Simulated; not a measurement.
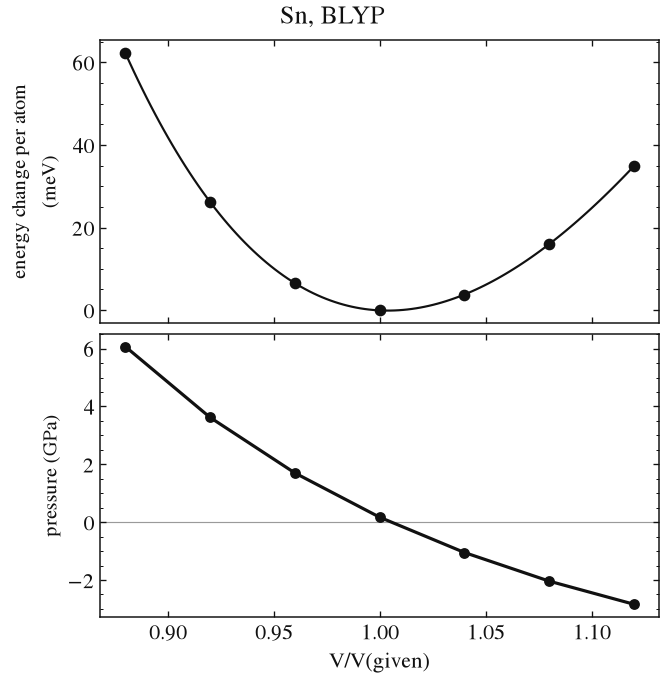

How it was computed, with an electronic-structure code: plane-wave DFT, scalar-relativistic PAW made under PBE with cores redone for the functional, no dispersion; the given relaxed cell is scaled uniformly, energy at zero smearing counts from the unscaled cell, pressure at the given Fermi-Dirac smearing is positive in compression. Level: BLYP, no spin polarisation.

- wave cutoff: 420 eV
- smearing width: 0.1 eV
- k mesh: 12×12×12

The given structure:
```yaml
crystal:
  lattice:
    - [0.00000, 2.48987, 2.48987]
    - [2.48987, 0.00000, 2.48987]
    - [2.48987, 2.48987, 0.00000]
  atoms:
    - { symbol: Sn, position: [0.00000, 0.00000, 0.00000] }
```

**Figure.** Energy change per atom and pressure against V/V(given) for Sn, space group Fm-3m (No. 225).

V(given) is 30.87 Å³/atom.

A third-order Birch–Murnaghan fit gives V0 = 30.99 Å³/atom, B0 = 33.1 GPa and B′ = 4.6. The energy change per atom is 62.29 meV at V/V(given) 0.88 and 34.92 meV at 1.12; the lowest computed point is at V/V(given) 1.00 (0.00 meV). The pressure falls from 6.07 GPa at V/V(given) 0.88 to −2.84 GPa at 1.12, and changes sign near 1.01.

Timing: 7 timed runs behind this (BLYP equation of state) took 0.76 to 1.1 s of wall time each (median 0.81 s), on 2 threads of Arm Neoverse V1. The hosts were shared with other jobs. The program was a development build.
